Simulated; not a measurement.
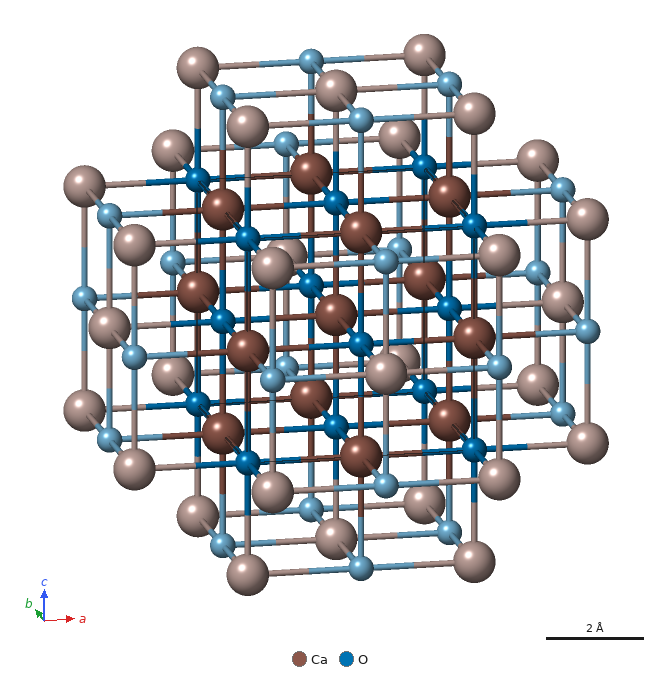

Shown here is a ball-and-stick view of the crystal, taken slightly off an axis. Thin lines show the conventional unit cell, with boundary atoms drawn in all their periodic places. The bonded neighbours beyond the faces are included, in fainter colours.

CaO, rock salt (NaCl type), space group Fm-3m (No. 225), a = 4.830 Å, b = 4.830 Å, c = 4.830 Å, α = 90.00°, β = 90.00°, γ = 90.00°. The model was built from a structure type filled with these elements by a generator (whether the compound takes this form wasn't checked). Earlier steps of the study may have refined or changed the cell and positions. It went into a calculation with the program.

This one geometry was computed with an electronic-structure code (DFT, plane waves, PAW) at four levels of theory: LDA, PBE, r2SCAN and HSE06.

Which level gives the highest pressure at this volume, and what does that say about its equilibrium volume?

Highest: PBE (0.0 GPa), which points to the largest equilibrium volume. Lowest, with the smallest volume: LDA (-8.4 GPa). Levels within 0.5 GPa of each other can't be told apart.

How does the band gap change with the level of theory?

LDA: a gap of 3.49 eV, indirect; PBE: a gap of 3.66 eV, indirect; r2SCAN: a gap of 4.20 eV, indirect; HSE06: a gap of 5.31 eV, indirect.

Collect the results in a table.

| level | cutoff (eV) | k-mesh of the run's cell | gap (eV) | pressure (GPa) |
| --- | --- | --- | --- | --- |
| LDA | 420 | 8×8×8 | 3.49 | -8.4 |
| PBE | 420 | 8×8×8 | 3.66 | 0.0 |
| r2SCAN | 500 | 8×8×8 | 4.20 | -2.5 |
| HSE06 | 420 | 6×6×6 | 5.31 | -2.2 |

Gaps are taken on the k-mesh, the band path or extra points of each run.

Wall-clock times with 2 atoms in the input: LDA single point, 8.1 s; PBE single point, 8.1 s; r2SCAN single point, 10 s; HSE06 single point, 75 s. They ran on one thread of Arm Neoverse V2. Launch command: `dft run input.yaml --threads 1 --pin off --max-ram 2048MiB --backend cpu --events-out ev --progress --plain --runs-dir out`. The times give a sense of scale, and aren't a controlled comparison. The hosts were shared with other jobs. The program was a development build.
